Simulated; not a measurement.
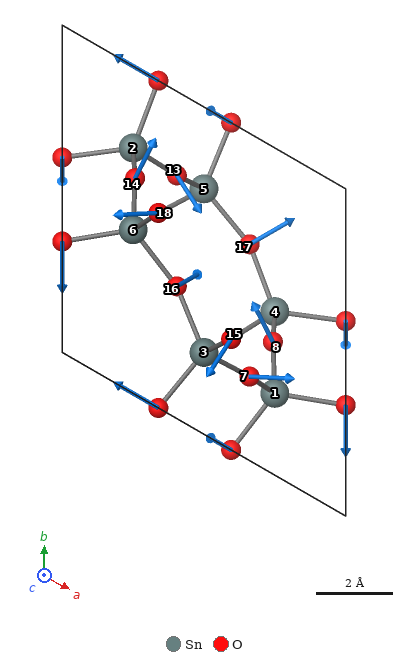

This is a relaxation of crystalline SnO2 (a generated structure, set up in I-43m) (coarse preliminary run). The starting structure is drawn; blue arrows show the displacements (the part carried along by the change of the cell is left out), magnified 3 times.

The picture is a ball-and-stick view of the cell of the calculation, seen along the c axis.

The calculation used DFT PBE, scalar-relativistic, plane waves, PAW. Settings: plane-wave cutoff 420 eV; k-point mesh 2 × 2 × 2; occupations gaussian; smearing width 0.1 eV; no spin polarisation; cell and atoms relaxed; force threshold 0.04 eV/Å; at most 70 steps.

**Atoms of which element are displaced furthest, and by how much?**

Oxygen: up to 0.48 Å, against 0.00 Å for tin.

**What did the optimiser do to the structure, and how much energy did it gain?**

The energy falls by 2.670 eV per cell of the calculation in 6 accepted moves (8 points after the start). The largest force component goes from 0.68 to 0.0045 eV/Å. Pressure: 3.01 GPa at the start and 0.02 GPa at the end. At 2 points the geometry stayed and the basis and grid were re-selected for the new cell (energy shift of 76.1 meV per cell of the calculation at most each time). The largest moves relative to the cell, 0.48 Å, are those of O atoms. Sn stays in place. The drawn cell changes as follows: a = b = c 9.210 → 8.780 Å (−4.7 %); the volume changes by −13.4 %. Among the contacts that change: O–Sn 1.912 → 1.965 Å. Among the angles between lasting bonds that change: Sn–O–Sn 158.9° → 131.6°, O–Sn–O 94.9° → 111.8°, O–Sn–O 117.2° → 108.3°. The space group stays I-43m (No. 217).

Run time: the PBE cell relaxation behind this (18 atoms in its input) took 63 s of wall time on one thread of Intel Xeon Platinum 8488C (Sapphire Rapids), with a peak memory of 0.89 GiB. Command: `dft run input.yaml --threads 1 --pin off --max-ram 2560MiB --backend cpu --events-out ev --progress --plain --runs-dir out`. The host was shared with other jobs. The program was a development build.
